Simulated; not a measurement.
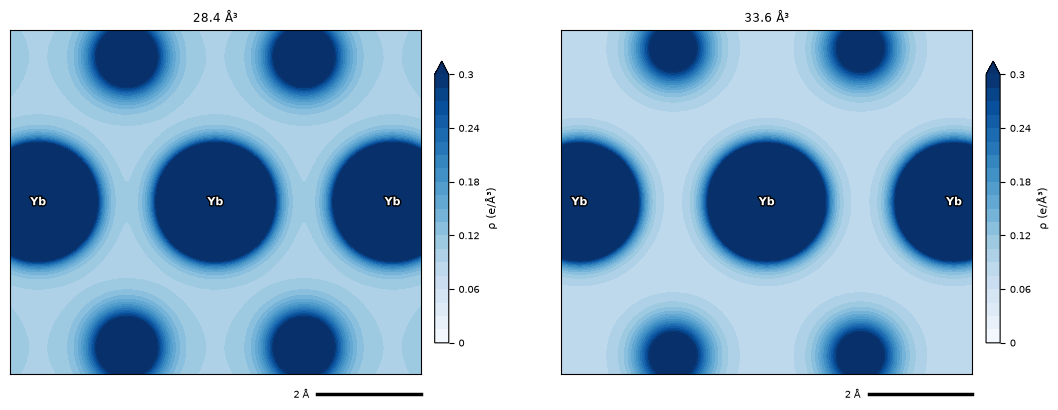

Yb. The valence pseudo-density of cells scaled evenly to different volumes (given per atom above each panel), on the (100) plane of each (indices in the axes of the cell below), at one length scale and on one colour scale.

A generated structure, not necessarily the stable one; computed without spin polarisation; no Hubbard U on the f states and no spin–orbit coupling.

Method: DFT, PBEsol, plane waves (420 eV) with PAW, scalar-relativistic.

The density is the valence pseudo-density of a PAW calculation; it isn't the true density close to the nuclei.

The largest cell:

```
CELL_PARAMETERS angstrom
3.61516 0.00000 0.00000
-1.80758 3.13082 0.00000
0.00000 0.00000 5.93133
ATOMIC_POSITIONS crystal
Yb 0.33333 0.66667 0.25000
Yb 0.66667 0.33333 0.75000
```

| volume (Å³/atom) | Yb–Yb contact in the plane (Å) | ρ at its midpoint (e/Å³) | pressure (GPa) | 
| --- | --- | --- | --- |
| 28.40 | 3.419 | 0.107 | 3.4 | 
| 29.69 | 3.470 | ? | ? | 
| 33.57 | 3.615 | 0.085 | −0.7 | 

Estimate the missing row, and compare with the calculation.

Over the known rows ln ρ falls by 1.17 per Å of Yb–Yb distance (the line through the two), which gives 0.101 e/Å³ at 3.470 Å; the calculation gives 0.100 e/Å³. For the pressure, a straight line in volume between the neighbouring rows gives 2.4 GPa; the calculation gives 2.0, lower because pressure rises ever faster on compression.

Timing: 3 timed runs behind this (PBEsol equation of state; inputs of 2 atoms) needed 5.9 to 7.3 s of wall time each, on 2 threads of Arm Neoverse V1. The hosts were shared with other jobs. The program was a development build.
